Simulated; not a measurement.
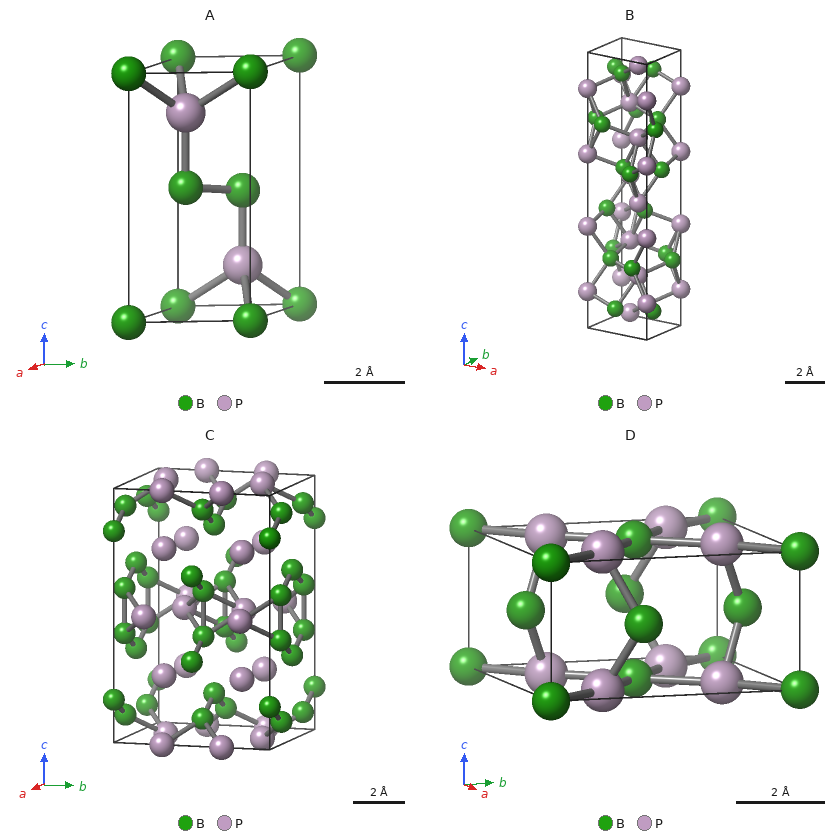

Four structures of B3P2, each relaxed to rest (conventional cells in solid outline, small ones repeated, each panel with its own scale). Method: DFT PBE, scalar-relativistic, plane waves, PAW, without spin polarisation.

> Name the structure in each panel.

A: 5 atoms a cell on a primitive hexagonal lattice, P-3m1; B: 30 atoms a cell on a rhombohedral (trigonal R) lattice, R-3c; C: 40 atoms a cell on a face-centred orthorhombic lattice, Fmmm; D: 10 atoms a cell on a primitive tetragonal lattice, P4/mbm.

> Which of these is lowest in energy, and how far above it do the others lie?

A, then D (+239 meV/atom), B (+357 meV/atom) and C (+530 meV/atom), energies at zero smearing.

> Collect the results in a table.

| panel | structure | E − E(lowest) (meV/atom) | volume (Å³/atom) | gap (eV) |
| --- | --- | --- | --- | --- |
| A | P-3m1 | 0 | 10.4 | metal |
| D | P4/mbm | 239 | 11.5 | metal |
| B | R-3c | 357 | 10.3 | metal |
| C | Fmmm | 530 | 9.8 | metal |

Some of these may be structure types tried for this composition rather than known phases, and the most stable form need not be among them. Gaps are taken on the k-mesh, the band path or extra points of each run.

Cost: 4 timed runs behind this (PBE cell relaxation; inputs of 5 to 10 atoms) took 23 s to 6.7 min of wall time each, on one thread of Arm Neoverse V1 or Intel Xeon 6975P-C (Granite Rapids). Launch command: `dft run input.yaml --threads 1 --pin off --max-ram 2560MiB --backend cpu --events-out ev --progress --plain --runs-dir out`. The hosts were shared, and the program was a development build.
